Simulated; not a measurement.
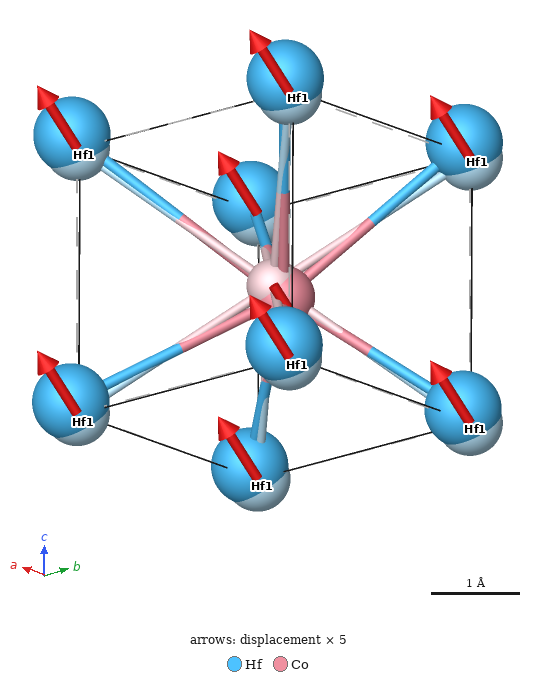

Solid HfCo (built on the CsCl type), drawn pale, and a changed version of it, drawn solid. The red arrows show how the atoms are displaced (without the part that the change of the cell carries along), magnified 5 times. Besides, the cell is strained by +1.0 % roughly along [1 3 1], +0.8 % roughly along [1 0 −2], −0.8 % along [3 −1 1] (volume +1.0 %). Style: ball-and-stick. Shown: the cell of the calculation, from a free direction.

Computed with an electronic-structure code, DFT r2SCAN, scalar-relativistic, plane waves, PAW. Set-up: plane-wave cutoff 500 eV; k-point mesh 10 × 10 × 10; occupations gaussian; smearing width 0.05 eV; collinear spin.

### Describe the displacements and the computed response.

Atoms are displaced by 0.17 Å relative to the cell: Co 0.17 Å along [−1 0 −1], Hf 0.17 Å along [1 0 1]. No relaxation follows. It costs 166 meV per atom. The pressure goes from 0.0 to 3.1 GPa. The principal stresses (compression positive) are 8.5 GPa roughly along [2 −1 2], 2.6 GPa roughly along [1 3 1], −1.8 GPa along [1 0 −1]. The largest forces, 2 eV/Å, act on Hf and Co; on the Co atom it points roughly along [1 0 1]. The forces point straight back along the displacements (cosine −1.00). The absolute magnetisation per cell goes from 1.95 to 1.75 μB (net moment 0.96 and 1.01 μB). Both are metals. Some distances before and after: Co–Hf 2.746 → 2.444 to 3.041 Å. The space group (tolerance 0.01 Å) goes from Pm-3m (No. 221) to P1 (No. 1).

Of two timed runs behind this (r2SCAN single point; inputs of 2 atoms), the shorter needed 12 s of wall time and the longer 2.9 min, on 2 threads of Arm Neoverse V2. Launch command: `dft run input.yaml --threads 2 --pin off --max-ram 2662MiB --backend cpu --events-out ev --progress --plain --runs-dir out`. The hosts were shared, so the times are rough. The program was a development build.
